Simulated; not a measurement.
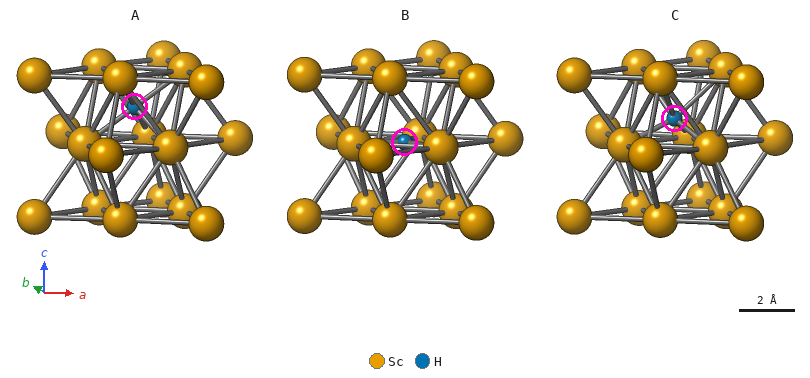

3 geometries from a converged minimum-energy path of Sc with an interstitial H (13 atoms in the cell), shuffled. Style: ball-and-stick. Shown: the atoms within 4.9 Å of the middle of the path, slightly off an axis. The moving atom is ringed, with any periodic copies. Bonds to atoms that aren't drawn are left out.

Theory: DFT PBE, scalar-relativistic, plane waves, PAW. Settings: plane-wave cutoff 420 eV; k-point mesh 3 × 2 × 3; Gaussian smearing 0.05 eV; 5 movable images; climbing image; force threshold 0.05 eV/Å; iteration limit 48; starting path by image-dependent pair potential.

Which frame is the top of the path?

B. In order along the path, whose images run from 0 to 6: B (image 3, +0.71 eV), C (image 5, +0.18 eV), A (image 6, 0.00 eV). The H atom travels furthest, 2.63 Å from end to end, along +c, on a straight line. At the highest image its nearest neighbour (Sc) is 1.93 Å away, against 2.30 Å at the start, and the surrounding atoms stand up to 0.06 Å off the mean of their end positions.

Limits of the set-up: the k-point mesh may be coarse for a cell with partly filled bands; the periodic images lie only 5.3 Å apart, so the values are limited by the cell's size.

The PBE path search behind this (13 atoms in its input) took 9.7 min on 2 threads of Intel Xeon at 2.6 GHz (Ice Lake), with a peak memory of 1.5 GiB. The command was `dft run input.yaml --threads 2 --pin off --max-ram 5120MiB --backend cpu --events-out ev --progress --plain --runs-dir out`. The host was shared with other jobs. The program was a development build.
